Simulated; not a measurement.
# In: 5 runs along one coordinate

System: In (Fd-3m, 2 atoms in the cell).
Method: DFT, PBEsol, plane waves (420 eV) with PAW, scalar-relativistic, no spin polarisation.

The 5 runs differ only in the geometry, by an even scaling of the cell at fixed fractional positions.

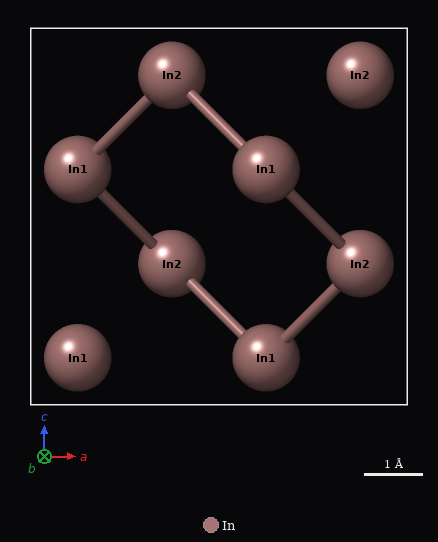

Figure 1. The structure of run 3 (ball-and-stick view of the cell 4 times as large as that of the calculation, set on its symmetry axes, along the b axis; atoms are numbered from 1 in the order of the input).

**Input of run 3**
```yaml
crystal:
  lattice:
    - [0.0, 3.2801942926, 3.2801942926]
    - [3.2801942926, 0.0, 3.2801942926]
    - [3.2801942926, 3.2801942926, 0.0]
  atoms:
    - { symbol: In, position: [0.125, 0.125, 0.125] }
    - { symbol: In, position: [0.875, 0.875, 0.875] }
hamiltonian:
  xc: pbesol
  pseudopotentials:
    kind: paw
    paw:
      In: "pseudopotentials/In.paw"
basis:
  ecutwfc: 420
  fft_grid_basis: typed
kpoints:
  mp_grid: { grid: [9, 9, 9], shift: [0, 0, 0] }
magnetization:
  spin_polarized: false
scf:
  occupations: { method: fermi_dirac, width: 0.1 }
  lower_state_search: "off"
output:
  stress: true
```

Run 2 differs from it as follows:
```diff
-    - [0.0, 3.2801942926, 3.2801942926]
-    - [3.2801942926, 0.0, 3.2801942926]
-    - [3.2801942926, 3.2801942926, 0.0]
+    - [0.0, 3.1902803168, 3.1902803168]
+    - [3.1902803168, 0.0, 3.1902803168]
+    - [3.1902803168, 3.1902803168, 0.0]
```

**Results, with one run withheld**

| run | volume per atom (Å³) | free energy per atom, from the lowest run given (meV) | pressure (GPa) |
| --- | --- | --- | --- |
| 1 | 31.059 | 60.24 | 5.06 |
| 2 | 32.470 | ? | ? |
| 3 | 35.294 | 0.00 | 0.09 |
| 4 | 36.706 | 3.88 | −0.93 |
| 5 | 39.529 | 33.75 | −2.34 |

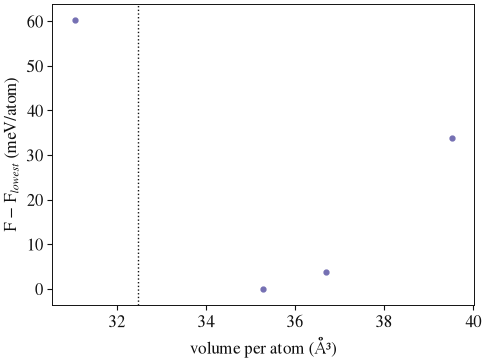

Figure 2. Free energy per atom of the runs given; the dotted line marks run 2.

Fit the runs given and predict run 2.

A quadratic polynomial in V^(−2/3) (the Birch–Murnaghan form), fitted to the 4 runs given, misses them by at most 0.26 meV per atom. With x = V^(−2/3) − 0.09272 Å⁻², it reads F = 0.13884 + 176.05 x + 8.1345e+05 x² (meV per atom). At run 2 it gives 26.01 meV per atom, and the run itself gives 25.14. The slope of the fit gives a pressure −dF/dV of 2.97 GPa there, and the run prints 2.99 GPa. The fit has its minimum at 35.481 Å³ per atom, where V d²F/dV² gives 28 GPa: the bulk modulus at this level, since symmetry fixes the shape and the positions.

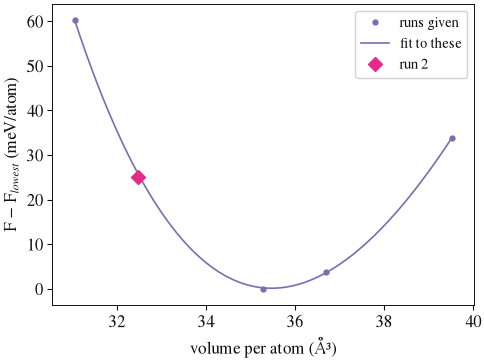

Figure 3. The fit and the withheld run.

**Output, shortened to warnings, some set-up lines, iterations and results (run 2)**
```
Warning: [file] the record states the generating functional pbe (its physics header spells it `PBE`), which answers neither for hamiltonian.xc's functional nor for the pbesol family's — results may be inconsistent (PPs are generated against a specific XC)
Basis set: ecut = 420 eV, 1243 PW (Γ)
Symmetry: 48 space group operations
k-points: 35 of 729
Initial density: superposition of atomic densities (neutral atoms: chi_scale 0, normalization atom), corrected by the library's trained network
[...]
SCF iter   1: F=—  HF=-11049.990425 eV  |F-HF|=—  |Δ(HF+E_count)|=         —  Δρ=2.56e-3  dr2=3.74e-3  ethr=1.77e-3  ⟨swp⟩=5.8  Hψ=3174  notcnv=0
SCF iter   2: F=—  HF=-11049.988422 eV  |F-HF|=—  |Δ(HF+E_count)|=   2.00e-3  Δρ=1.66e-3  dr2=1.25e-3  ethr=1.44e-5  ⟨swp⟩=2.0  Hψ=1326  notcnv=0
SCF iter   3: F=—  HF=-11049.987887 eV  |F-HF|=—  |Δ(HF+E_count)|=   5.36e-4  Δρ=3.75e-4  dr2=1.13e-4  ethr=4.80e-6  ⟨swp⟩=2.0  Hψ=1037  notcnv=0
SCF iter   4: F=—  HF=-11049.987865 eV  |F-HF|=—  |Δ(HF+E_count)|=   2.20e-5  Δρ=8.04e-5  dr2=3.79e-6  ethr=4.34e-7  ⟨swp⟩=2.0  Hψ=1046  notcnv=0
SCF iter   5: F=—  HF=-11049.987865 eV  |F-HF|=—  |Δ(HF+E_count)|=   1.85e-7  Δρ=2.32e-5  dr2=2.37e-7  ethr=1.46e-8  ⟨swp⟩=2.1  Hψ=1062  notcnv=0
SCF iter   6: F=-11049.987865 eV  HF=-11049.987865 eV  |F-HF|=1.31e-10  |Δ(HF+E_count)|=   9.10e-8  Δρ=1.14e-6  dr2=6.46e-10  ethr=3.85e-10  ⟨swp⟩=4.0  Hψ=2099  notcnv=0
SCF 1 converged in 6 iterations: F = -11049.987865 eV  dr2 = 6.46e-10
SCF converged after 6 iterations
Free energy (F): -11049.987865 eV
Harris-Foulkes:  -11049.987865 eV  (|F-HF|=1.31e-10)
Internal energy: -11049.940131 eV  (E = F + TS)
E sigma→0 (E₀):  -11049.963998 eV
Entropy (-TS):   -0.047734 eV (-23.867 meV/atom)
Fermi energy:    6.906122 eV
--- Per-component energies (eV) ---
  E_band       = -129.039315
  E_kinetic    = 485.621774
  E_local      = -2698.911023  (includes V_loc(G=0)·N_el)
  E_nonlocal   = 734.190498
  E_hartree    = 1074.814706
  E_xc         = -428.064648
  E_vxc        = -200.925339  (∫ρ·V_xc dr)
  E_paw        = -8163.543364  (= ΣΔE_a)
  E_vpaw       = -598.644672  (= ΣTr[D̂ρ^β])
  E_aug_tail   = 0.000049  (compensation charges beyond the density's cutoff)
  E_ewald      = -2054.519928
  E_core_change = 0.471805  (= ΣΔE_core)
  E_smearing   = -0.047734  (= −TS)
  E_closure    = 0.000000  (closes the sum)
  Σ components = -11049.987865   (vs F -11049.987865, Δ=0.00e0)
--- Stress (GPa, compression-positive) ---
        2.990419       0.000000      -0.000000
       -0.000000       2.990419       0.000000
        0.000000       0.000000       2.990419
  P = ⅓ Tr σ = 2.9904 GPa (29.904 kbar)
```

Warnings of the run: the PAW datasets were made with another functional.

Timing: 5 timed runs behind this (PBEsol equation of state; inputs of 2 atoms) needed 1 to 1.5 s of wall time each (median 1.3 s), on 2 threads of Arm Neoverse V2. The hosts were shared, so the times are rough. The program was a development build.
